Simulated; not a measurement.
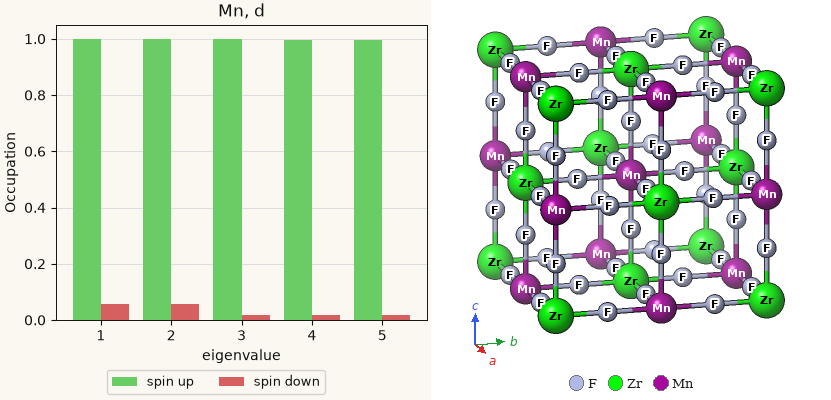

Eigenvalues of the local occupation matrix of the d shell (Löwdin-orthogonalised atomic projectors). The structure is drawn too. System: ZrMnF₆, space group Fm-3m, 8 atoms in the cell, a structure borrowed from another compound, cell charge −1 e. Level of theory: DFT with r2SCAN, PAW plane waves, Ueff = 6.12 eV on Mn d, spin-polarised, 5×5×5 k mesh.

Counting eigenvalues over 0.6 as filled, Mn has 5 filled d states (d⁵), 5 up and 0 down, high spin; the eigenvalues sum to 5.2. The small eigenvalues come from mixing with neighbours' orbitals.

This magnetic state lies 8 meV an atom above the lowest one found. The structure was built from a prototype or by substitution, so it need not be a known phase. The atoms aren't at rest in this cell (largest force 1.2 eV/Å), so the relaxed material can differ. The cell carries a charge of -1 e on a uniform background.

The run behind this (8 atoms in its input) took 92 s of wall time on one thread (processor not recorded). The program was a development build.
